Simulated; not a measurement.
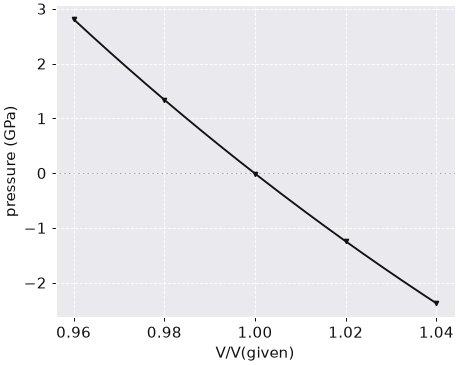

The plot gives the computed pressure against V/V(given) for HfSi, space group F-43m (No. 216) (cell built by us, not taken from a database).

The given structure:
```
Hf Si
1.0
     0.00000    3.02890    3.02890
     3.02890    0.00000    3.02890
     3.02890    3.02890    0.00000
Hf Si
1 1
Direct
  0.00000 0.00000 0.00000
  0.25000 0.25000 0.25000
```

How it was computed, with an electronic-structure code: periodic Kohn-Sham DFT of a crystal at fixed atoms, scaled to the stated factor times the given cell; pressure positive in compression. Level: PBE.

method frozen-core PAW; relativity scalar; k mesh 12×12×12; occupations Fermi–Dirac; smearing width 0.05 eV; wave cutoff 420 eV; PAW set soft_2.

V(given) is 27.79 Å³/atom.

Read off the course of the pressure.

It falls from 2.811 GPa at V/V(given) 0.96 to −2.376 GPa at 1.04, and changes sign near 1.00.

What does the calculation give for the volume at zero pressure from a fit of the pressures?

27.8 Å³/atom.

Caveats: no spin-orbit coupling on heavy atoms; small gap, it may come from the mesh.

The computed values:

```csv
V/V(given),pressure (GPa)
0.96,2.811
0.98,1.341
1.00,-0.007
1.02,-1.244
1.04,-2.376
```

Cost: 5 timed runs behind this (inputs of 2 atoms) took 6.8 to 25 s of wall time each (median 7.6 s), on one thread (processor not recorded). The program was a development build.
